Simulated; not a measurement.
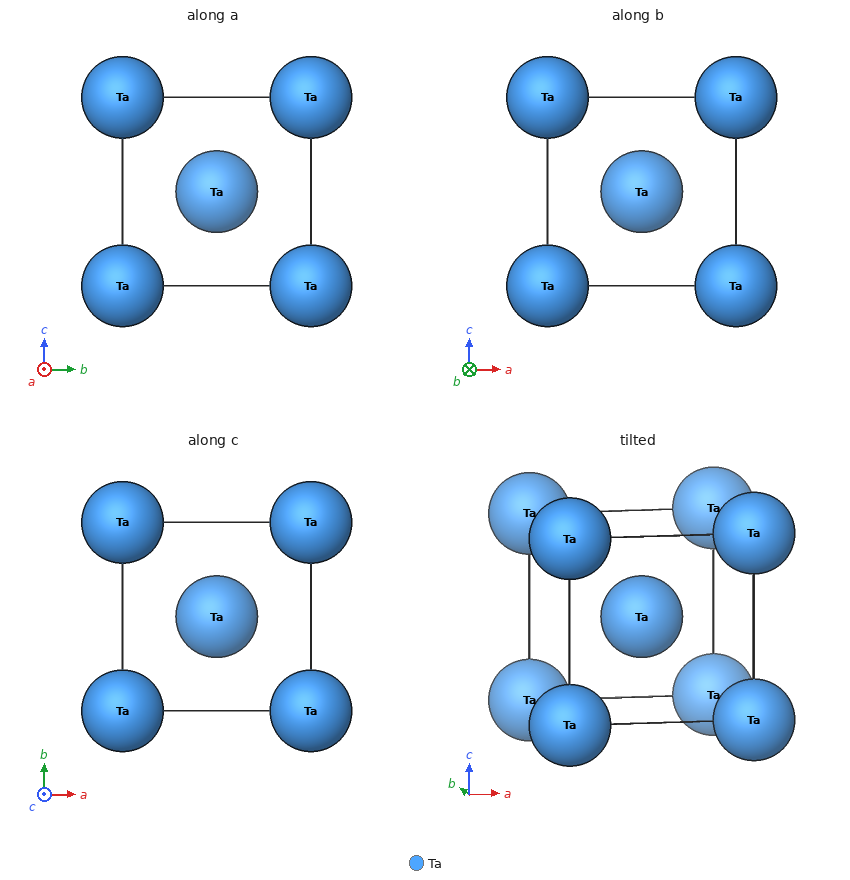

The figure gives a spheres-only picture of the atoms, viewed along the a axis, along the b axis, along the c axis and slightly off an axis. The frame is the conventional unit cell; atoms at its boundary are shown with their periodic copies.

Lattice parameters: a = 3.3190 Å, b = 3.3190 Å, c = 3.3190 Å, α = 90.000°, β = 90.000°, γ = 90.000°.

Q: Set out the cell and atoms as a CIF with its space group and independent sites.

A:
```cif
data_structure
_symmetry_space_group_name_H-M 'I m -3 m'
_symmetry_Int_Tables_number 229
_cell_length_a 3.3190
_cell_length_b 3.3190
_cell_length_c 3.3190
_cell_angle_alpha 90.000
_cell_angle_beta 90.000
_cell_angle_gamma 90.000
_cell_volume 36.56
loop_
_atom_site_label
_atom_site_type_symbol
_atom_site_symmetry_multiplicity
_atom_site_Wyckoff_symbol
_atom_site_fract_x
_atom_site_fract_y
_atom_site_fract_z
_atom_site_occupancy
Ta1 Ta 2 a 0.0000 0.0000 0.0000 1
```

The starting point was a structure based on an entry of the Crystallography Open Database. Relaxation method: DFT PBE, scalar-relativistic, plane waves, PAW.

Run time: the PBE cell relaxation behind this needed 16 s (wall time) on one thread of Arm Neoverse V2, with a peak memory of 0.37 GiB. Launch command: `dft run input.yaml --threads 1 --pin off --max-ram 2560MiB --backend cpu --events-out ev --progress --plain --runs-dir out`. The host was shared with other jobs. The program was a development build.
